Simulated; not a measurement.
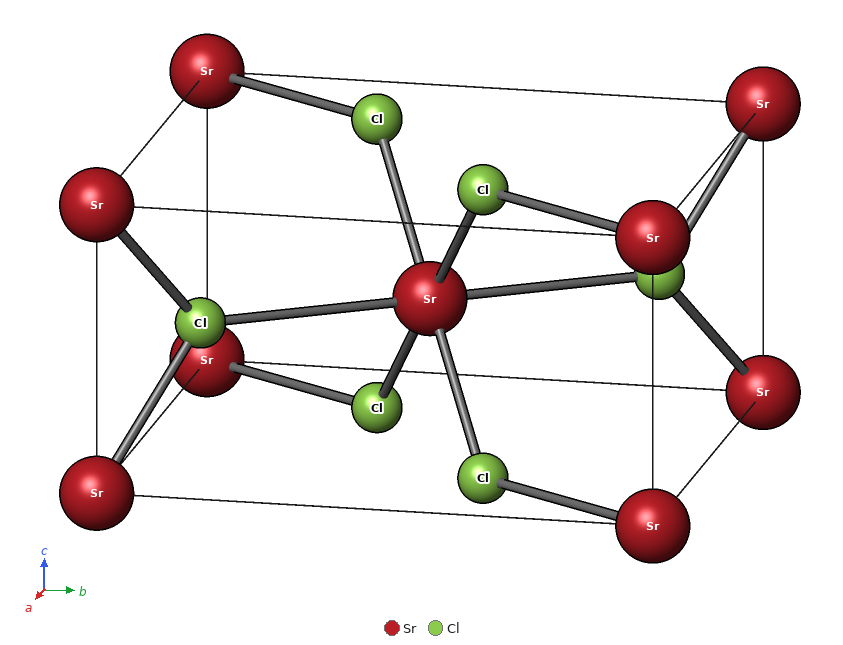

Drawn in the ball-and-stick manner and seen slightly off an axis. One conventional unit cell is framed, with atoms on its boundary repeated. Cell: a = 6.42 Å, b = 7.14 Å, c = 3.75 Å, α = 90.00°, β = 90.00°, γ = 90.00°.

Shown is a generated cell, made by putting these elements into a known structure type (the compound may or may not exist in this form), as it stood before any relaxation. It was the input of a calculation with the program.

Q: Describe the arrangement of the atoms.

A: Composition: SrCl$_{2}$. The lattice is primitive orthorhombic and the space group Pnnm (No. 58). Content of the cell: 2 Sr, 4 Cl (Z = 2). Each Sr atom is coordinated by six Cl in a distorted octahedral arrangement at about 2.6 to 3.1 Å. Each Cl has three Sr at about 2.6 to 3.1 Å. The bonds build a three-dimensional framework.

The calculation used DFT, PAW plane waves, r2SCAN, with 500 eV cutoff, k-points about 0.24 Å⁻¹ apart, Gaussian smearing of 0.018 eV, no spin polarisation.

Q: Metal or not?

A: An insulator at this level, with a gap of 6.41 eV on the k-mesh.

Q: What net charge does each kind of atom have (Bader)?

A: Sr +1.58 e; Cl -0.79 e.

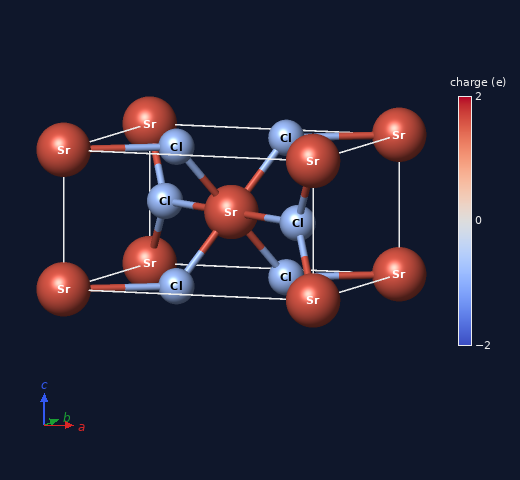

The atoms coloured by those charges. The run's cell of 6 atoms is drawn, so axes and origin can differ from the first picture.

Q: Is the structure in equilibrium?

A: No. The largest force is 2.28 eV/Å, on Cl. The pressure is 10.8 GPa, so the cell would expand. The stress isn't hydrostatic: its largest component is 20.1 GPa in size.

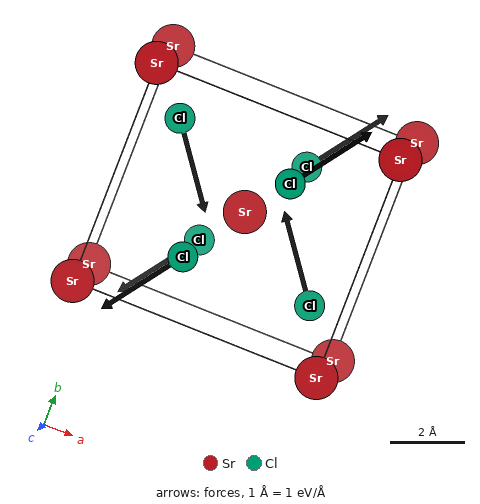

The forces as arrows. The run's cell of 6 atoms is drawn, so axes and origin can differ from the first picture.

The run behind this (6 atoms in its input) needed 51 s of wall time on one thread (processor not recorded). The program was a development build.
